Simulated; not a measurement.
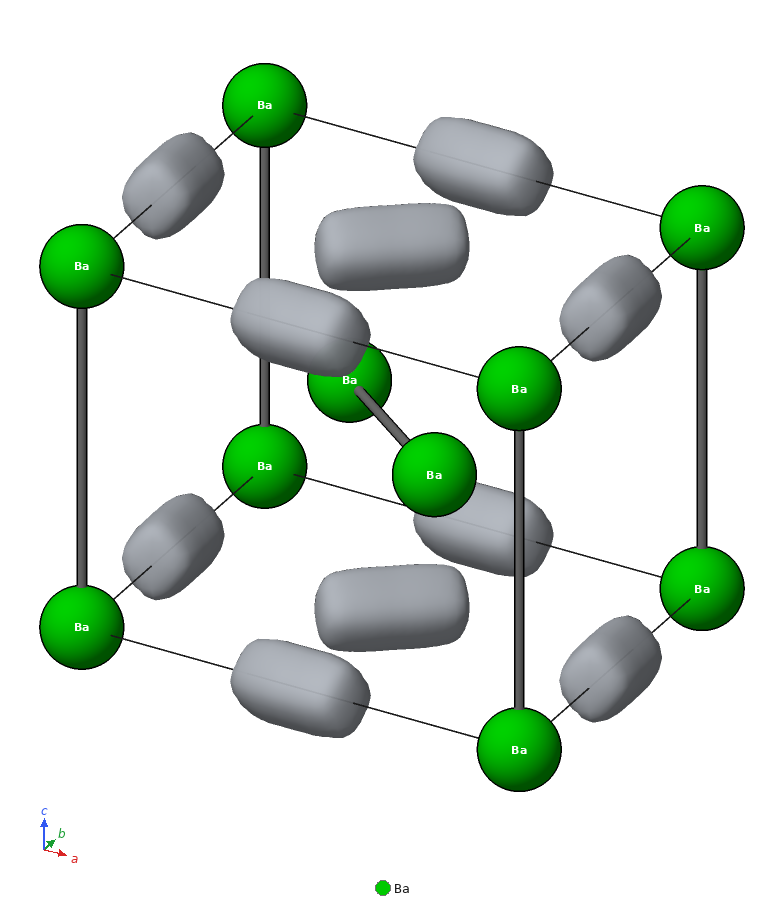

*Ba. Isosurface of the ELF at 0.65 (grey), seen slightly off an axis. Only the valence region is drawn (cores and ρ < 0.01 e/Å³ removed). Sticks mark near contacts.*

Space group P6/mmm; set up as Ba, omega (AlB2-type); a generated structure, not necessarily the stable one; changed on purpose from its base cell (volume × 0.96).

Computed with DFT, r2SCAN, plane waves (500 eV) with PAW, scalar-relativistic.

What do the ELF domains correspond to?

Answer. At this value the surface marks out three pockets between the atoms, centred on no nucleus (multi-centre or interstitial), counted in one cell of 3 atoms. Regions shared between cells count once. There are no localised bonds or lone pairs at this value.

Values along some short contacts:
Ba–Ba (4.17 Å): the ELF is about 0.05 at the midpoint; no shared electron pair shows on this line. Ba–Ba (4.24 Å): the ELF is about 0.10 at the midpoint; no localised pair shows between them.

Cost: the r2SCAN equation of state behind this (3 atoms in its input) took 54 s on one thread of Intel Xeon Platinum 8259CL (Skylake/Cascade Lake). The host was shared, and the program was a development build.
